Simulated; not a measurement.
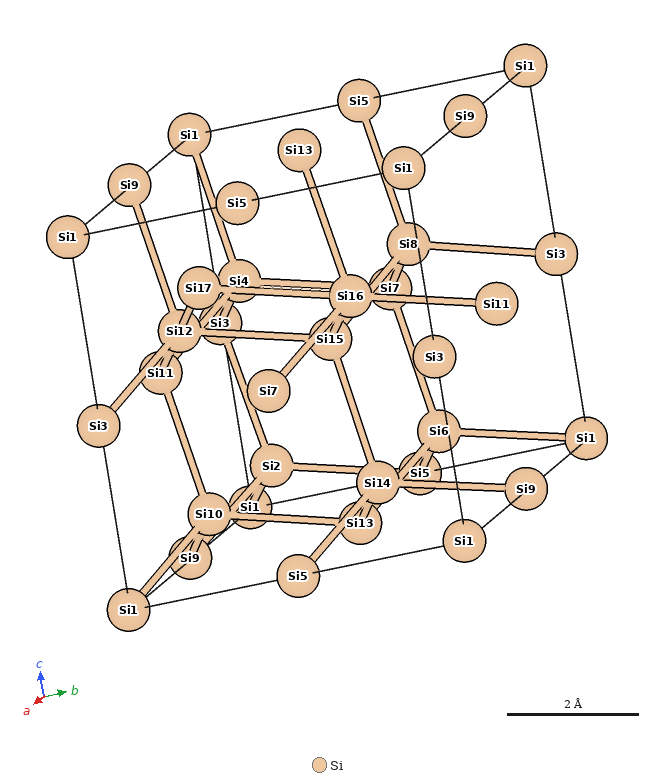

Fig. 1: The input geometry (ball-and-stick view of the cell of the calculation, seen slightly off an axis; atoms are numbered from 1 in the order of the input). Near neighbours in the crystal (not all of them lie inside the picture): Si has 4 Si at 2.31 to 2.39 Å; Si has 5 Si at 2.31 to 2.39 Å.

Nudged elastic band of Si

Si (defect cell, 17 atoms in the cell), computed with DFT PBE, scalar-relativistic, plane waves, PAW, PAW set soft_1, no spin polarisation.

The run did not end well. One setting was made poor on purpose. It belongs to a series of runs on one base structure; here: an input spoilt on purpose. Figures and captions count atoms from 1; the log counts them from 0 in places.

**What the program printed**
```
Warning: neb: disabling space-group detection — the band's intermediate images generally break the endpoint symmetry, so no spatial operation reduces the k-mesh or symmetrises the density, except that a semilocal band can use its path's symmetry ahead of convergence; time reversal is kept, so that k and −k are solved as one point where they differ and the mesh holds both, and exact exchange and, on two spinor components, a DFT+U term hold to it where the run has them: on two components no moment then forms, and a state that bears one, which a typed moment (crystal.atoms[].spin; refused beside efield: under a hybrid functional) reaches, can lie lower, under hf by electronvolts; crystal.symmetry.detect: false (a key that needs symmetry detection or time reversal refuses this as the deck is read) with time_reversal: false beside it drops time reversal too
Engine: dft, aarch64-unknown-linux-gnu
Pseudopotentials: kind: paw
Pseudopotential: Si, paw, valence charge 4, recommended cutoff 420 eV (normal), [file]
Functional definition: PBE
  parameter kappa = 0.804
  parameter beta = 0.06672455060314922
  exchange = pbe_x(kappa = kappa, mu = beta*pi^2/3)
  correlation = pbe_c(beta = beta)
NEB image 0
Crystal: 17 atoms, lattice volume = 320.206 Å³
Basis set: ecut = 420 eV, 6231 PW (Γ), exchange–correlation on 108×108×108 points (8 copies of the dense FFT grid, shifted against one another)
Bands: 51, of which v1, the nominal top of the filled ones, is band 34 counted from 1 (33 counted from 0)
Symmetry: 1 space group operations
k-points: 8
Non-local potential: Si, projectors of the file, l = 0: 2, l = 1: 2, l = 2: 1
PAW form: soft (Blöchl's): semilocal exchange-correlation on the pseudo side does not see the compensation charge
PAW one-centre angular grid: Si, 110 points (default); XC on 64 Gauss nodes
Initial density: superposition of atomic densities (chi_scale 0.1, normalization cell)
Initial wavefunctions: pseudopotential atomic-orbital guess
Functional: x = pbe(κ = 0.804, μ = 0.2195149727645171), c = pbe(β = 0.06672455060314922)
SCF iter   1: F=—  HF=-10806.188656 eV  |F-HF|=—  |Δ(HF+E_count)|=         —  Δρ=4.52e-2  dr2=6.45e0  ethr=3.10e-3  ⟨swp⟩=1.0  Hψ=3013  notcnv=0
preconditioner: auto → Resta (q_TF=auto, 2.107 Å⁻¹)  ε∞=5.5  [insulator: Δε(μ)=0.166 eV  Ē_g=8.107 eV  σ=0.050 eV  W_gap=0.56  n_scr=58 (ndim 8)  ℏωp=17.1 eV  f_vac=0.000  D(μ)=4.33/eV (n_scr^D=14)  ε∞_Penn≈5.5]
SCF iter   2: F=—  HF=-10805.070940 eV  |F-HF|=—  |Δ(HF+E_count)|=    1.12e0  Δρ=2.61e-2  dr2=2.16e0  ethr=3.10e-3  ⟨swp⟩=1.0  Hψ=1049  notcnv=0
SCF iter   3: F=—  HF=-10804.565146 eV  |F-HF|=—  |Δ(HF+E_count)|=   5.06e-1  Δρ=2.32e-3  dr2=3.02e-2  ethr=3.10e-3  ⟨swp⟩=1.0  Hψ=1193  notcnv=0
Error: did not converge after 3 iterations: dr2 = 3.02e-2 (threshold 1.00e-7), under the density mixer `msr1`, which `scf.mixing.algorithm: auto` chose by the deck's other keys (type `scf.mixing.algorithm: msr1` to keep it); raise `scf.max_iter`, which need not help a stalled SCF, or adjust the mixing (`scf.mixing`) or, under a smearing, its width (`scf.occupations.width`, in either direction: another width is another result); this run sums exchange and correlation on more points than the dense box has (`basis.xc_grid`), where a deck that converges on the dense box may not converge: try another level (where the key is left out runs that use forces, runs that use the stress, dielectric runs by a finite field, finite-displacement phonons, runs of phonons.displacement_patterns under a GGA or a meta-GGA, phonons by method: dfpt, dielectric runs by the response, runs on support functions, runs on PAW files under a meta-GGA or a hybrid on one, runs at kind: all_electron or under a hybrid on a GGA, runs under a text's formulas of a gradient, and runs on PAW files that evaluate rPW86 or Becke's exchange or LYP's correlation can take a finer level, which can go by the root key accuracy; a number is taken as typed), or, where it is served, `1`, the dense box, on which forces and the stress change with where the atoms sit on the grid; a lower level also moves a field's Born charges, by the response (dielectric, § Limitations, in the input reference) or by a finite field; under a meta-GGA, try another mixer (`scf.mixing.algorithm: anderson` or `broyden`); mind that the stability of the state on which such a run converges can go unchecked at the default of `scf.lower_state_search`; see `basis.xc_grid`, Limitations — the other mixer that `auto` picks from is left to try (`scf.mixing.algorithm: broyden`); it can need more iterations, either can converge an SCF that the other leaves open, and the two can end on different states; the input reference at `scf.mixing.algorithm` says more, and from which start to try it
```

The run was set up as follows.

**The input**
```yaml
crystal:
  lattice:
    - [0.0, 5.43, 5.43]
    - [5.43, 0.0, 5.43]
    - [5.43, 5.43, 0.0]
  atoms:
    - { symbol: Si, position: [0.00372804, -0.00333508, 0.00308923] }
    - { symbol: Si, position: [0.12500945, 0.12623533, 0.1246231] }
    - { symbol: Si, position: [0.00379046, -0.00303834, 0.49698189] }
    - { symbol: Si, position: [0.13262953, 0.12265903, 0.62271191] }
    - { symbol: Si, position: [0.0001738, 0.49992293, -6.718e-05] }
    - { symbol: Si, position: [0.12496646, 0.62433833, 0.12438237] }
    - { symbol: Si, position: [0.00371708, 0.50302791, 0.49671142] }
    - { symbol: Si, position: [0.12500371, 0.6245997, 0.6262442] }
    - { symbol: Si, position: [0.49726427, -0.00311803, 0.00336605] }
    - { symbol: Si, position: [0.62328978, 0.12262481, 0.13183091] }
    - { symbol: Si, position: [0.5010233, 0.00019865, 0.5002734] }
    - { symbol: Si, position: [0.62358265, 0.12321113, 0.62322921] }
    - { symbol: Si, position: [0.49728871, 0.50295641, 0.00300627] }
    - { symbol: Si, position: [0.62646932, 0.62459091, 0.12460873] }
    - { symbol: Si, position: [0.49725083, 0.50334418, 0.49688907] }
    - { symbol: Si, position: [0.62328677, 0.63175283, 0.62267393] }
    - { symbol: Si, position: [0.75105034, 0.250185, 0.75025737] }
basis:
  ecutwfc: 420.0
kpoints:
  mp_grid: { grid: [2, 2, 2] }
hamiltonian:
  xc: pbe
  pseudopotentials: { kind: paw, paw: { folder: soft_1 } }
scf:
  occupations: { method: fermi_dirac, width: 0.05 }
  lower_state_search: "off"
  max_iter: 3
neb:
  images: 7
  f_tol: 0.05
  initial_path: idpp
  max_iterations: 8
  spring: { min: 2.0, max: 10.0 }
  final_atoms:
    - { symbol: Si, position: [-0.00138946, 0.00043595, 0.00051975] }
    - { symbol: Si, position: [0.12788534, 0.1217731, 0.12218825] }
    - { symbol: Si, position: [0.00179139, -0.00655562, 0.50246458] }
    - { symbol: Si, position: [0.12785699, 0.12198141, 0.62818487] }
    - { symbol: Si, position: [0.00162245, 0.50199316, -0.00560964] }
    - { symbol: Si, position: [0.12788453, 0.62815355, 0.1221909] }
    - { symbol: Si, position: [0.00179013, 0.50230172, 0.50246744] }
    - { symbol: Si, position: [0.12409468, 0.62500449, 0.62589971] }
    - { symbol: Si, position: [0.50015581, 0.00045682, 0.00063287] }
    - { symbol: Si, position: [0.62489735, 0.12504919, 0.1250054] }
    - { symbol: Si, position: [0.50016864, 0.00056574, 0.49870286] }
    - { symbol: Si, position: [0.62140921, 0.12204005, 0.62830379] }
    - { symbol: Si, position: [0.50015612, 0.49875471, 0.00063411] }
    - { symbol: Si, position: [0.62135226, 0.62812478, 0.12239904] }
    - { symbol: Si, position: [0.49248508, 0.50240261, 0.5027126] }
    - { symbol: Si, position: [0.62140994, 0.62824904, 0.62830496] }
    - { symbol: Si, position: [0.87414471, 0.37499583, 0.37586818] }
  order_check: true
```

Launch command:
```bash
dft run input.yaml --threads 1 --pin off --max-ram 3072MiB --backend cpu --events-out ev --progress --plain --runs-dir out
```

**What the run reported**

```tsv
quantity	value
outcome	not converged
hardware	1 thread of Arm Neoverse V2, 24 GiB of memory available, shared host
wall time	3.9 s
peak memory	0.46 GiB
```

The run did not converge: “did not converge after 3 iterations: dr2 = 3.02e-2 (threshold 1.00e-7), under the density mixer `msr1`, which `scf.mixing.algorithm: auto` chose by the deck's other keys (type `scf.mixing.algorithm: msr1` to keep it) …” Its last values aren't those of a finished run. A deliberately poor setting: bad input.
